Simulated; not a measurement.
```
Mg I
1.0
     4.12912    0.00000    0.00000
    -2.06456    3.57592    0.00000
     0.00000    0.00000   44.20651
Mg I
2 4
Direct
  0.00000 0.00000 0.19371
  0.33333 0.66667 0.34920
  0.33333 0.66667 0.23166
  0.66667 0.33333 0.15568
  0.66667 0.33333 0.38723
  0.00000 0.00000 0.31125
```

A structure generated by program, which may or may not match a known phase.

The calculation used DFT PBE+D3(BJ), scalar-relativistic, plane waves, PAW.

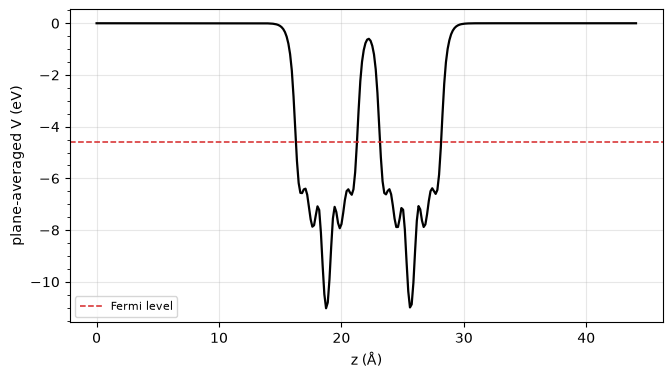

MgI₂. Plane average of the electrostatic potential (local pseudopotential plus Hartree) felt by an electron across the slab.

Q: How far above the Fermi level of the calculation is the vacuum level?

A: 4.6 eV. The slab has a gap, so where the Fermi level lies in it, or at its edge, is a convention, and this isn't a work function in the metallic sense.

Q: How thick is the slab, and how wide the vacuum?

A: The outermost nuclei are 10.2 Å apart, in 6 atomic planes; the rest of the cell's height, 34.0 Å, is vacuum.

The PBE+D3(BJ) cell relaxation behind this (6 atoms in its input) needed 66 s of wall time on one thread of Arm Neoverse V2, with a peak memory of 0.79 GiB. The host was shared with other jobs. The program was a development build.
